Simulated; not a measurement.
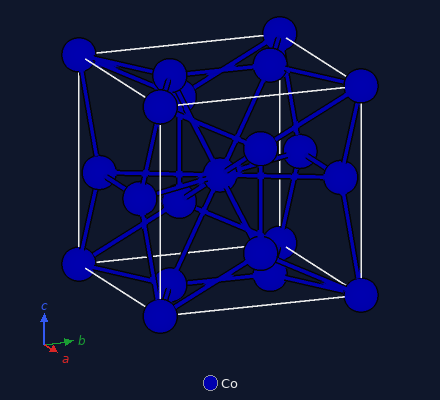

The structure; the drawing may span several cells.

Structure (in its standard cell), the geometry relaxed with DFT, PBE, plane waves (420 eV) with PAW, scalar-relativistic; the starting structure was generated, so it need not be a known form of this composition:

```yaml
crystal:
  lattice:
    - [4.39742, 0.00000, 0.00000]
    - [0.00000, 4.39742, 0.00000]
    - [0.00000, 0.00000, 4.39742]
  atoms:
    - { symbol: Co, position: [0.00000, 0.00000, 0.00000] }
    - { symbol: Co, position: [0.50000, 0.50000, 0.50000] }
    - { symbol: Co, position: [0.25000, 0.00000, 0.50000] }
    - { symbol: Co, position: [0.75000, 0.00000, 0.50000] }
    - { symbol: Co, position: [0.50000, 0.25000, 0.00000] }
    - { symbol: Co, position: [0.50000, 0.75000, 0.00000] }
    - { symbol: Co, position: [0.00000, 0.50000, 0.25000] }
    - { symbol: Co, position: [0.00000, 0.50000, 0.75000] }
```

### Predict the [110] zone-axis pattern (200 kV, kinematic, B = 0.8 Å²).

The spots form a rectangular net whose two shortest vectors correspond to d = 3.11 Å and 2.20 Å, 90.0° apart. They are 1 -1 0 (itself too weak to see) and 0 0 2. The pattern has symmetry 2mm. A glide plane extinguishes reflections such as 1 -1 -1, 1 -1 1, 2 -2 -1; a screw axis and a glide plane both extinguish reflections such as 0 0 1, 0 0 3, 0 0 5; reflections such as 1 -1 0, 2 -2 0, 3 -3 0 are allowed by the space group alone, but for these atoms absent or too weak to see.

Strongest reflections with d > 0.81 Å, one of each family (|F|² from tabulated Gaussian fits of the electron scattering factors, times a small damping for the curvature of the Ewald sphere):

```tsv
hkl	d (Å)	I (strongest = 100)
0 0 2	2.199	100
0 0 4	1.099	78
1 -1 2	1.795	67
2 -2 2	1.269	29
3 -3 2	0.938	11
```

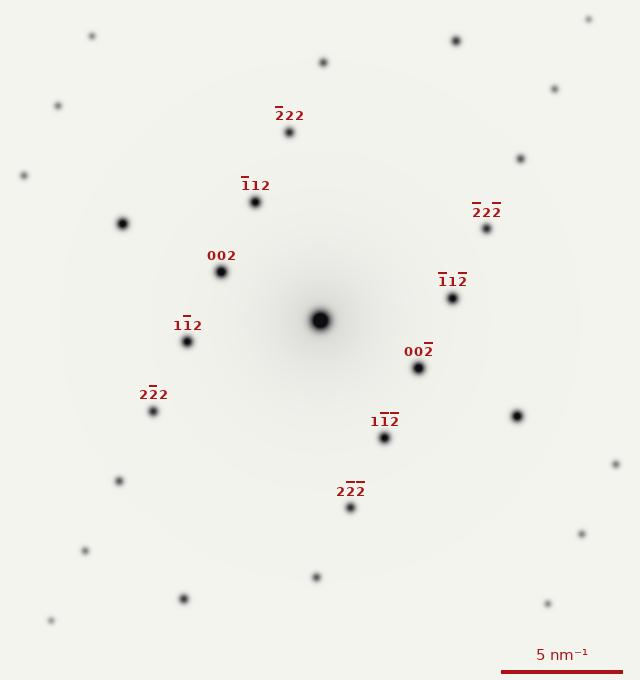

Calculated pattern, seen from the source side with [110] pointing towards the source.

The PBE relaxation behind this (8 atoms in its input) took 34 s of wall time on 2 threads (processor not recorded). The program was a development build.
